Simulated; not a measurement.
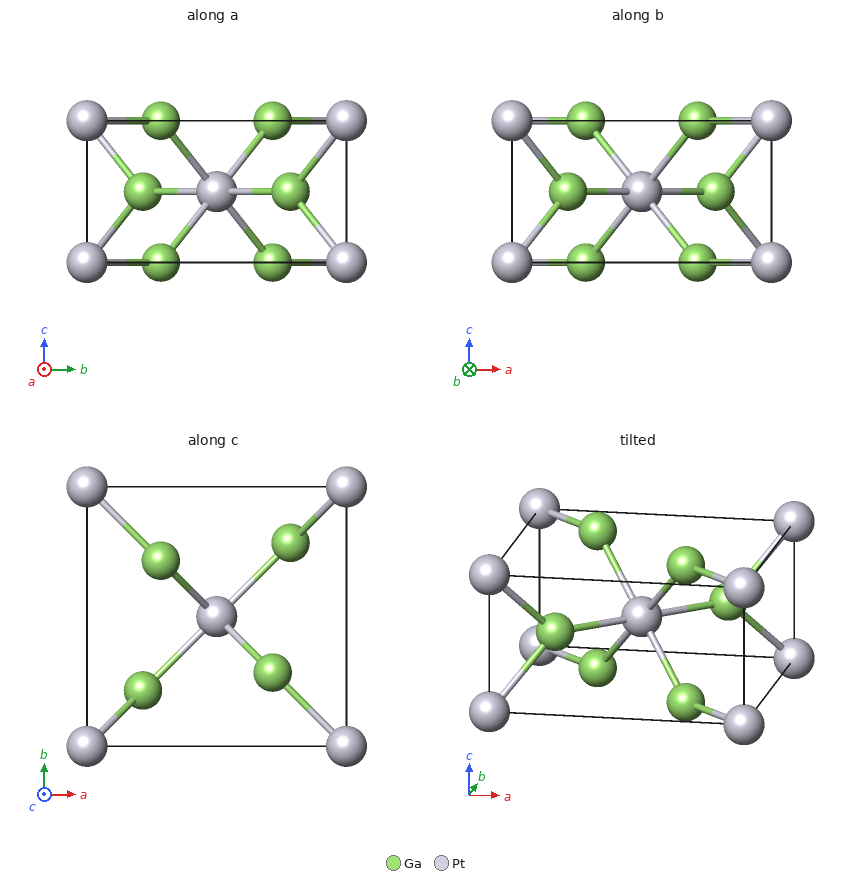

Ball-and-stick representation of a periodic structure, projected along the a axis, along the b axis, along the c axis and slightly off an axis. The wireframe shows the conventional unit cell.

Lattice parameters: a = 6.164 Å, b = 6.164 Å, c = 3.369 Å, α = 90.00°, β = 90.00°, γ = 90.00°.

### Reconstruct the structure as a table of Wyckoff sites, with free fractional coordinates to two decimals.

Space group P4_2/mnm (No. 136).
```csv
atom,site,x,y,z
Ga,4g,0.22,0.22,0.50
Pt,2a,0.00,0.00,0.00
```

The model was built from a random cell made by a generator, so it need not be a real form of the compound. Relaxation method: DFT PBE, scalar-relativistic, plane waves, PAW.

A run of the PBE cell relaxation behind this (6 atoms in its input) took 6 min on one thread of Intel Xeon Platinum 8375C (Ice Lake), with a peak memory of 0.77 GiB. The host was shared, and the program was a development build.
